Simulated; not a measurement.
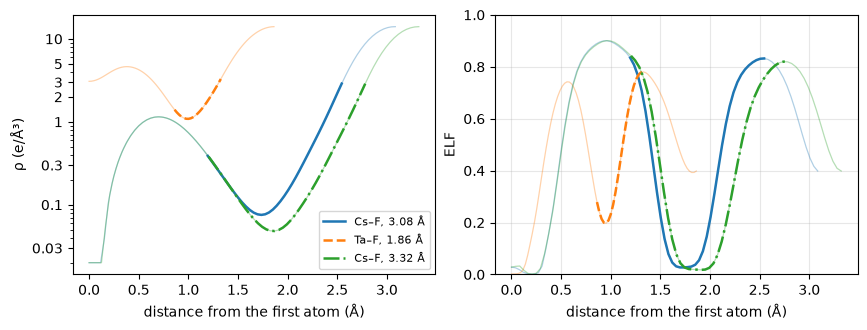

The picture shows: CsTaF6. Valence charge density (pseudo) and ELF along straight lines between neighbouring atoms. Thin, pale parts lie inside the atomic spheres.

Space group R-3; built by placing these elements on a known structure type; not relaxed (largest force 1.6 eV/Å); computed pressure about 7 GPa in this cell.

The calculation used DFT, PAW plane waves, r2SCAN.

In a PAW calculation such maps are meaningful between the atoms, not at the nuclei.

> What can be read from the curves?

Cs–F (3.08 Å): ρ at the midpoint is about 0.11 e/Å³, with its minimum of 0.08 e/Å³ about 1.7 Å from Cs; the ELF is about 0.15 at the midpoint and 0 at its lowest between the atoms; an ionic contact with no shared pair.
Ta–F (1.86 Å): the density is about 1.2 e/Å³ at the midpoint; the ELF peaks at about 0.80 in the valence shell of F, 0.5 Å from its nucleus, and drops to about 0.20 between the two atoms (no shared electron pair shows on this line).
Cs–F (3.32 Å): the density is about 0.07 e/Å³ at the midpoint, with its minimum of 0.05 e/Å³ about 1.9 Å from Cs; the ELF is about 0.10 at the midpoint: a largely ionic contact.

Run time: the run behind this (8 atoms in its input) needed 2.8 min of wall time on one thread (processor not recorded). Launch command: `dft run input.yaml --threads 1 --pin off --max-ram 2560MiB --backend cpu --events-out ev --progress --plain --runs-dir out`. The program was a development build.
